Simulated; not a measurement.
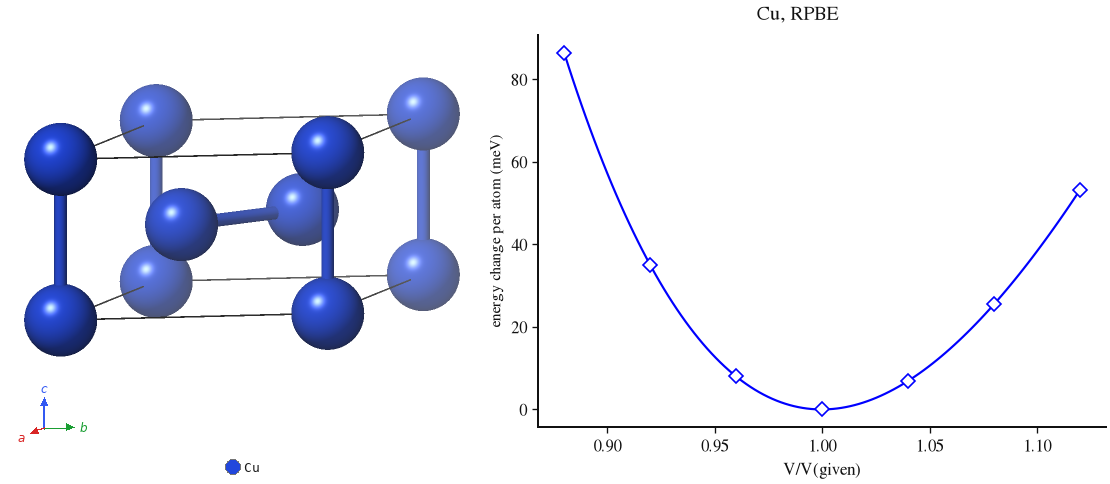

The figure shows the energy change per atom against V/V(given) for Cu, space group P6/mmm (No. 191). The conventional cell is drawn beside the plot.

Starting cell:
```
CELL_PARAMETERS angstrom
4.17601 0.00000 0.00000
-2.08800 3.61653 0.00000
0.00000 0.00000 2.50882
ATOMIC_POSITIONS crystal
Cu 0.00000 0.00000 0.00000
Cu 0.33333 0.66667 0.50000
Cu 0.66667 0.33333 0.50000
```

Method: plane-wave DFT, scalar-relativistic PAW made under PBE with cores redone for the functional, no dispersion; the given relaxed cell is scaled uniformly, energy at zero smearing counts from the unscaled cell, pressure at the given Fermi-Dirac smearing is positive in compression. Level: RPBE, no spin polarisation.

wave cutoff 420 eV; smearing width 0.1 eV; k mesh 10×10×14.

V(given) is 12.63 Å³/atom.

From this curve and the settings, what does the calculation give for the pressure at the same points?

The pressure falls from 20.85 GPa at V/V(given) 0.88 to −9.99 GPa at 1.12, and changes sign near 1.00.

| V/V(given) | pressure (GPa) |
| --- | --- |
| 0.88 | 20.85 |
| 0.92 | 12.15 |
| 0.96 | 5.34 |
| 1.00 | 0.00 |
| 1.04 | −4.18 |
| 1.08 | −7.44 |
| 1.12 | −9.99 |

Timing: 7 timed runs behind this (RPBE equation of state; inputs of 3 atoms) took 3.2 to 6 s of wall time each (median 4 s), on 2 threads of Arm Neoverse V2. The hosts were shared with other jobs. The program was a development build.
